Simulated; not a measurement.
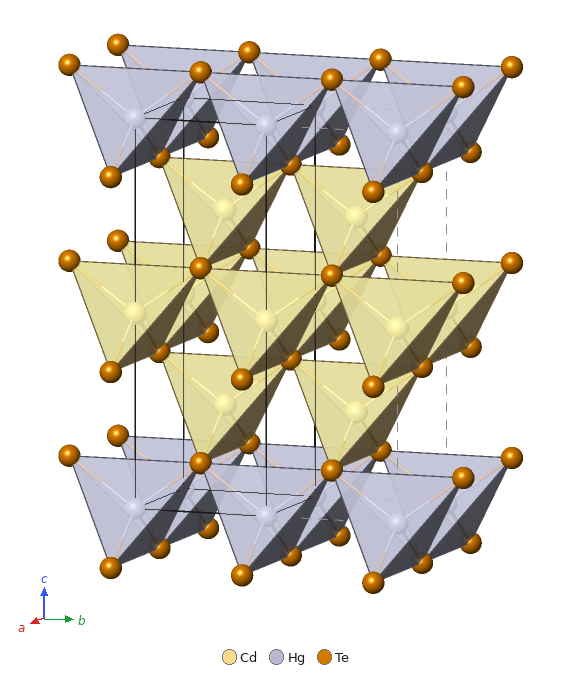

A polyhedral rendering, viewed from a general direction. The picture spans 1×2×1 cells, one conventional unit cell being drawn with solid lines. Some neighbours outside the box are added.

Cd₃HgTe₄, space group P-4m2 (No. 115), a = 4.69 Å, b = 4.69 Å, c = 13.24 Å, α = 90.00°, β = 90.00°, γ = 90.00°.

Setup: unnamed code, DFT PBE, scalar-relativistic, plane waves, PAW; a 420 eV plane-wave basis, k-points on an 8×8×4 grid, Gaussian smearing of 0.01 eV, no spin polarisation.

**How large a gap does the method give, if there is one?**

A semiconductor at this level, with a gap of 0.18 eV on the k-mesh (the true edges may lie between mesh points, so the gap can be somewhat smaller).

The starting point was a structure type filled with these elements by a generator (whether the compound takes this form wasn't checked). This is the structure after a relaxation with the program, DFT PBE, scalar-relativistic, plane waves, PAW.

The PBE cell relaxation behind this (8 atoms in its input) took 8 min (wall time) on one thread of Arm Neoverse V2, with a peak memory of 1 GiB. The host was shared, and the program was a development build.
